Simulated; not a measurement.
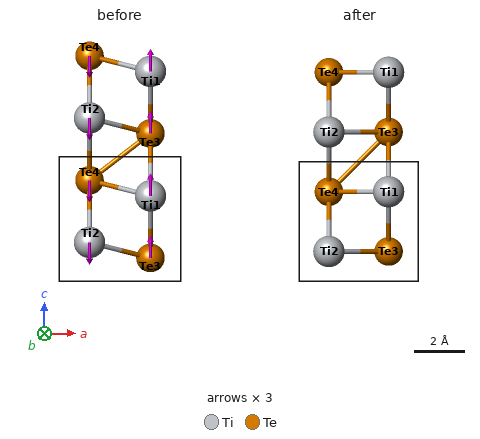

The structure of a crystal of TiTe (built on the AuCd (B19)_51 type) (coarse preliminary run) before (left) and after (right) a relaxation, at one scale. The purple arrows give the displacements (the part carried along by the change of the cell is left out), magnified 3 times.

Style: ball-and-stick. Shown: the cell of the calculation, repeated 1 × 1 × 2 with one cell outlined, along the b axis.

Case: AuCd (B19) type (Pmma, No. 51).

All numbers below come from an electronic-structure code, DFT PBE, scalar-relativistic, plane waves, PAW. (plane-wave cutoff 420 eV; k-point mesh 4 × 6 × 4; occupations gaussian; smearing width 0.1 eV; no spin polarisation; cell and atoms relaxed; force threshold 0.04 eV/Å; at most 70 steps)

Q: What changed between the two?

A: After 5 accepted moves (6 points after the start) the energy has fallen by 0.855 eV per cell of the calculation. The largest force component goes from 1.9 to 0.00096 eV/Å. The pressure goes from 1.19 to −0.15 GPa. At 1 point the geometry stayed and the basis and grid were re-selected for the new cell (energy shift of 0.2 meV per cell of the calculation at most each time). The largest moves relative to the cell, 0.31 Å, are those of Ti1 and Ti2. Ti2 goes along −c. Largest moves by element: Ti 0.31 Å, Te 0.30 Å. The drawn cell changes as follows: a 4.948 → 4.846 Å (−2.1 %), b 3.274 → 3.431 Å (+4.8 %), c 5.052 → 4.849 Å (−4.0 %); the volume changes by −1.5 %. Near-neighbour distances that change, for instance: Te3–Te4 4.007 → 3.428 Å, Ti1–Ti2 3.113 → 3.427 Å, Te3–Te4 (another image) 3.119 → 3.428 Å, Ti1–Te4 3.033 → 2.969 Å. The space group (tolerance 0.01 Å) goes from Pmma (No. 51) to Pm-3m (No. 221). Cost: 49 s on 1 thread of Arm Neoverse V1, with other jobs on the host, peak memory 0.4 GiB.
